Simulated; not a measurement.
AlAs: band-structure calculation (part 2 of 2)

Continued. System: AlAs (F-43m, 2 atoms in the cell). Method: DFT, HSE06, plane waves, PAW, no spin polarisation (unnamed code); cutoff 420 eV, 6×6×6 k-mesh, fixed occupations. The structure was built on a prototype by a generator. The geometry comes from this level: r2SCAN (a point of a series of strains). It belongs to a series of runs on one base structure; here: hydrostatic strain +2.3%.

Geometry of the input (Å; fractional positions):
```
0.0000  2.9042  2.9042
2.9042  0.0000  2.9042
2.9042  2.9042  0.0000
Al 0.0000  0.0000  0.0000
As 0.2500  0.2500  0.2500
```

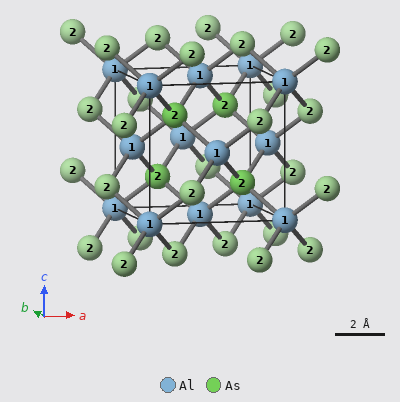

Figure 1. The structure as given in the input (ball-and-stick view of the cell 4 times as large as that of the calculation, set on its symmetry axes, seen slightly off an axis; neighbours outside the cell are drawn fainter; atoms are numbered from 1 in the order of the input).

What the program printed, continued
```
SCF iter   1: F=—  HF=-5394.588034 eV  |F-HF|=—  |Δ(HF+E_count)|=         —  Δρ=1.65e-3  dr2=2.81e-3  ethr=1.77e-3  ⟨swp⟩=6.7  Hψ=942  notcnv=0
preconditioner: auto → none  [insulator: Δε(μ)=1.457 eV  Ē_g=9.503 eV  n_scr=14 (ndim 8)  ℏωp=15.0 eV  f_vac=0.013]
iter 2 solved again at ethr=1.04e-6 eV; its pass at ethr=1.56e-5 eV (dr2=1.88e-4 eV) is discarded
SCF iter   2: F=-5394.587480 eV  HF=-5394.587513 eV  |F-HF|=3.32e-5  |Δ(HF+E_count)|=   5.21e-4  Δρ=5.66e-4  dr2=1.89e-4  ethr=1.04e-6  ⟨swp⟩=3.4  Hψ=1201  notcnv=0  defer=1
SCF 1 stopped early in 2 iterations: F = -5394.587480 eV  dr2 = 1.89e-4
  greatest PAW one-centre occupation: 0.999 electrons in one spin orbital (limit 2), on the As atom at site 1 (counted from 0), in its partial waves of l = 2
Initial density: handed on by an earlier stage of this run
Initial wavefunctions: those handed on with the density
Functional: x = pbe(κ = 0.804, μ = 0.2195149727645171) + 0.25 (exact − pbe) at short range (hse, ω = 0.20786987370883472 Å⁻¹), c = pbe(β = 0.06672455060314922); HSE06 as pw.x's `hse` composes it (authors' and Libxc's form: `xc: wpbeh`)
Exchange kernel: α = 0.2500, screened, ω = 0.2079 Å⁻¹, Wigner–Seitz truncation, v(0) = 1046.7314 eV·Å³, q-mesh 6×6×6, nearest image of the exchange supercell L = 24.64 Å, pair-density grid 15×15×15, without the augmentation charges, whose exchange is taken in its separable form by FFT convolution over the k-point mesh (sized by the pseudopotential files, 24×24×24 at the most), smooth part of the exact exchange by density-matrix convolution
Frozen-core exchange: fock
SCF iter   1: F=—  HF=-5396.283345 eV  |F-HF|=—  |Δ(HF+E_count)|=         —  Δρ=4.11e-3  dr2=6.83e-3  ethr=1.05e-5  ⟨swp⟩=6.2  Hψ=999  notcnv=0
preconditioner: auto → none  [insulator: Δε(μ)=2.176 eV  Ē_g=10.821 eV  n_scr=14 (ndim 8)  ℏωp=15.0 eV  f_vac=0.012]
SCF iter   2: F=—  HF=-5396.274372 eV  |F-HF|=—  |Δ(HF+E_count)|=   8.97e-3  Δρ=1.97e-3  dr2=1.63e-3  ethr=1.05e-5  ⟨swp⟩=4.0  Hψ=820  notcnv=0
SCF iter   3: F=—  HF=-5396.274064 eV  |F-HF|=—  |Δ(HF+E_count)|=   3.08e-4  Δρ=8.43e-4  dr2=4.86e-4  ethr=5.59e-6  ⟨swp⟩=2.3  Hψ=488  notcnv=0
SCF iter   4: F=—  HF=-5396.278226 eV  |F-HF|=—  |Δ(HF+E_count)|=   4.16e-3  Δρ=7.47e-4  dr2=1.10e-4  ethr=7.54e-7  ⟨swp⟩=4.0  Hψ=836  notcnv=0
SCF iter   5: F=—  HF=-5396.278180 eV  |F-HF|=—  |Δ(HF+E_count)|=   4.69e-5  Δρ=2.84e-4  dr2=1.99e-5  ethr=5.85e-7  ⟨swp⟩=2.0  Hψ=480  notcnv=0
SCF iter   6: F=—  HF=-5396.278172 eV  |F-HF|=—  |Δ(HF+E_count)|=   7.85e-6  Δρ=5.06e-5  dr2=6.10e-6  ethr=8.55e-8  ⟨swp⟩=3.0  Hψ=573  notcnv=0
SCF iter   7: F=-5396.278224 eV  HF=-5396.278224 eV  |F-HF|=1.62e-7  |Δ(HF+E_count)|=   5.25e-5  Δρ=5.73e-5  dr2=1.09e-6  ethr=2.92e-9  ⟨swp⟩=4.6  Hψ=890  notcnv=0
SCF 2 stopped early in 7 iterations: F = -5396.278224 eV  dr2 = 1.09e-6
hybrid outer 1: dexx = +4.835e-3 eV, tail = 4.58e-5 eV
Exchange kernel: α = 0.2500, screened, ω = 0.2079 Å⁻¹, Wigner–Seitz truncation, v(0) = 1046.7314 eV·Å³, q-mesh 6×6×6, nearest image of the exchange supercell L = 24.64 Å, pair-density grid 15×15×15, without the augmentation charges, whose exchange is taken in its separable form by FFT convolution over the k-point mesh (sized by the pseudopotential files, 24×24×24 at the most), smooth part of the exact exchange by density-matrix convolution
Frozen-core exchange: fock
SCF iter   1: F=—  HF=-5396.278467 eV  |F-HF|=—  |Δ(HF+E_count)|=         —  Δρ=4.82e-5  dr2=5.18e-7  ethr=1.27e-6  ⟨swp⟩=2.2  Hψ=484  notcnv=0
preconditioner: auto → none  [insulator: Δε(μ)=2.194 eV  Ē_g=10.817 eV  n_scr=14 (ndim 8)  ℏωp=15.0 eV  f_vac=0.012]
SCF iter   2: F=—  HF=-5396.278467 eV  |F-HF|=—  |Δ(HF+E_count)|=   1.01e-7  Δρ=7.32e-6  dr2=3.90e-8  ethr=2.68e-9  ⟨swp⟩=4.0  Hψ=820  notcnv=0
SCF iter   3: F=—  HF=-5396.278468 eV  |F-HF|=—  |Δ(HF+E_count)|=   1.41e-7  Δρ=7.26e-6  dr2=1.82e-8  ethr=7.92e-11  ⟨swp⟩=4.3  Hψ=852  notcnv=0  defer=2
SCF iter   4: F=-5396.278468 eV  HF=-5396.278468 eV  |F-HF|=1.25e-10  |Δ(HF+E_count)|=   3.12e-9  Δρ=2.60e-6  dr2=1.64e-9  ethr=7.37e-11  ⟨swp⟩=3.0  Hψ=603  notcnv=0
SCF 3 converged in 4 iterations: F = -5396.278468 eV  dr2 = 1.64e-9
  Residual-converged pass: ⟨swp⟩=3.0  Hψ=464  notcnv=0  max |occ|·‖R‖ = 2.4e-6 eV (tolerance 2.4e-6 eV)  dr2=1.59e-9  dr2_onsite=3.06e-10  max |Δocc| = 0.0e0
hybrid outer 2: dexx = +2.717e-7 eV, tail = 1.22e-8 eV, Δε = 1.88e-3 eV (about 7.23e-5 eV left of the loop's levels)
NSCF: frozen V_eff on 6 k-points
hybrid SCF converged: 2 outer / 11 inner (+2 warm-up), last move |dexx| = 2.72e-7 eV, tail = 1.22e-8 eV
Stability not checked: this state was not tested for a lower state beside it, because the functional holds exact exchange (a hybrid, or Hartree-Fock), whose exchange loop this test does not read (fock_operator; see scf.lower_state_search)
Free energy (F): -5396.278468 eV
Frozen-core exchange: fock
Harris-Foulkes:  -5396.278468 eV  (|F-HF|=1.25e-10)
Internal energy: -5396.278468 eV  (E = F + TS)
E sigma→0 (E₀):  -5396.278468 eV
Fermi energy:    5.121334 eV
--- Per-component energies (eV) ---
  E_band       = -324.627215
  E_kinetic    = 123.951571
  E_local      = -2173.263645  (includes V_loc(G=0)·N_el)
  E_nonlocal   = -661.186049
  E_hartree    = 1155.578569
  E_xc         = -95.860391
  E_vxc        = -86.667453  (∫ρ·V_xc dr)
  E_exx        = -64.720038  (= α·E_x^exact, valence–valence)
  E_paw        = -2260.654714  (= ΣΔE_a)
  E_vpaw       = 290.821023  (= ΣTr[D̂ρ^β])
  E_aug_tail   = 0.000007  (compensation charges beyond the density's cutoff)
  E_ewald      = -1419.318687
  E_core_change = -0.805092  (= ΣΔE_core)
  E_smearing   = -0.000000  (= −TS)
  E_closure    = 0.000000  (closes the sum)
  Σ components = -5396.278468   (vs F -5396.278468, Δ=0.00e0)
--- Forces (eV/Å), atoms counted from 1 ---
  atom   1  Al     0.00000000    -0.00000000     0.00000000
  atom   2  As    -0.00000000    -0.00000000     0.00000000
  max |Σ_I F_I| component: 1.64e-16 eV/Å
--- Stress (GPa, compression-positive) ---
       -4.342134      -0.000000      -0.000000
        0.000000      -4.342134       0.000000
       -0.000000       0.000000      -4.342134
  P = ⅓ Tr σ = -4.3421 GPa (-43.421 kbar)
--- Band table (eV; the first three rows and the last of 16) ---
  k-point 0: bands = ["-32.6464", "-32.6464", "-32.6464", "-32.6374", "-32.6374", "-7.4872", "5.1213", "5.1213", "5.1213", "7.4154", "10.1270", "10.1270", "10.1270"]
  k-point 1: bands = ["-32.6463", "-32.6462", "-32.6462", "-32.6374", "-32.6374", "-7.2155", "2.9668", "4.8607", "4.8607", "8.3553", "10.5657", "10.5657", "10.8681"]
  k-point 2: bands = ["-32.6462", "-32.6459", "-32.6459", "-32.6373", "-32.6373", "-6.5350", "0.4712", "4.4497", "4.4497", "7.9643", "10.7473", "10.7473", "13.2408"]
  k-point 15: bands = ["-32.6464", "-32.6456", "-32.6452", "-32.6375", "-32.6370", "-5.5006", "-0.3332", "2.2015", "2.4681", "9.0079", "9.8820", "12.9494", "13.6266"]
```

File bands.tsv
```
# k_distance	band_0	band_1	band_2	band_3	band_4	band_5	band_6	band_7	band_8	band_9	band_10	band_11	band_12
# fermi_ev = 5.121334
# lock_threshold_ev = 1e-6
# [0, 0, 0] at k_distance = 0.000000
# [-0.5, -0.5, 0] at k_distance = 1.081734
# [-0.375, -0.375, 0.25] at k_distance = 1.464184
# [-0.375, 0, 0.375] at k_distance = 2.126608
# [0, 0, 0.5] at k_distance = 2.789032
# [-0.5, -0.25, 0.25] at k_distance = 3.553933
# levels_relative_to = fermi_ev
# free_energy_ev = -5396.278468
# largest_residual_norms_ev = 1.075e-4 1.582e-4 1.485e-4 8.470e-5 1.281e-4 2.456e-4 4.797e-4 6.194e-4 6.380e-4 7.209e-4 7.112e-4 1.055e-3 8.109e-4
0.000000	-37.767697	-37.767697	-37.767697	-37.758724	-37.758724	-12.608494	0.000000	0.000000	0.000000	2.294077	5.005651	5.005651	5.005651
1.081734	-37.768138	-37.766524	-37.766524	-37.758955	-37.758193	-10.643604	-5.683241	-2.195332	-2.195332	2.193949	2.963123	11.008235	11.008235
1.464184	-37.767738	-37.766774	-37.766694	-37.758797	-37.758336	-10.675760	-5.430885	-3.384044	-1.815111	2.955751	5.642180	8.920455	8.976226
2.126608	-37.767738	-37.766774	-37.766694	-37.758797	-37.758336	-10.675760	-5.430885	-3.384044	-1.815111	2.955751	5.642180	8.920455	8.976226
2.789032	-37.767416	-37.767139	-37.767139	-37.758573	-37.758573	-11.192182	-5.759312	-0.841483	-0.841483	2.613032	5.463508	5.463508	8.513882
3.553933	-37.767482	-37.767147	-37.766510	-37.758760	-37.758359	-10.614600	-5.357735	-3.151336	-2.779242	5.044628	6.214246	6.403819	6.813071
```

File v_z.tsv
```
# z_ang	v_es[eV]	v_tot[eV]
# format = dft-planar-average/11
# xc	hse06
# density_cutoff_ev	1680
# datasets	Al=:simpson_from_first_knot:soft:fock:shift=0	As=:simpson_from_first_knot:soft:fock:shift=0
# lattice	0.000000000	2.904219904	2.904219904
# lattice	2.904219904	0.000000000	2.904219904
# lattice	2.904219904	2.904219904	0.000000000
# sites	2
# site	13	0.000000000	0.000000000	0.000000000
# site	33	1.452109952	1.452109952	1.452109952
0.000000	1.923063e0	-6.365828e0
0.136906	1.216451e0	-7.327226e0
0.273812	7.481048e-1	-7.984451e0
0.410719	6.490941e-1	-8.205615e0
0.547625	9.434700e-1	-7.953133e0
0.684531	1.575512e0	-7.286209e0
0.821437	2.419326e0	-6.382800e0
0.958344	3.286666e0	-5.444056e0
1.095250	3.982461e0	-4.623231e0
1.232156	4.404029e0	-4.003962e0
1.369062	4.602381e0	-3.536673e0
1.505969	4.738913e0	-3.073440e0
1.642875	4.987130e0	-2.462954e0
1.779781	5.471594e0	-1.606994e0
1.916687	6.218296e0	-5.133332e-1
2.053594	7.107460e0	6.873437e-1
2.190500	7.909049e0	1.753472e0
2.327406	8.425189e0	2.471564e0
2.464312	8.628337e0	2.827746e0
2.601219	8.596828e0	2.888322e0
2.738125	8.364799e0	2.680882e0
2.875031	7.926817e0	2.229217e0
3.011937	7.272643e0	1.502081e0
3.148844	6.447614e0	5.478965e-1
3.285750	5.576430e0	-4.805423e-1
3.422656	4.798339e0	-1.524623e0
3.559562	4.180745e0	-2.547870e0
3.696468	3.696050e0	-3.471741e0
3.833375	3.237044e0	-4.346127e0
3.970281	2.652832e0	-5.313125e0
```

Key numbers

| quantity | value |
| --- | --- |
| outcome | converged |
| space group (tolerance 0.01 Å) | F-43m (216) |
| electrons treated | 18 |
| free energy | −5396.2785 eV |
| Fermi energy | 5.121 eV |
| gap on the k-point mesh | 2.19 eV |
| pressure | −4.34 GPa |
| largest force (length of the vector) | under 0.001 eV/Å |
| hardware | 4 threads of an x86-64 CPU, shared host |
| wall time | 27 s (CPU time 96 s) |
| peak memory | 1.3 GiB |

Remarks

The program warns: the exchange loop's threshold is looser than advised for the stress; the SCF threshold is looser than advised for the printed stress.
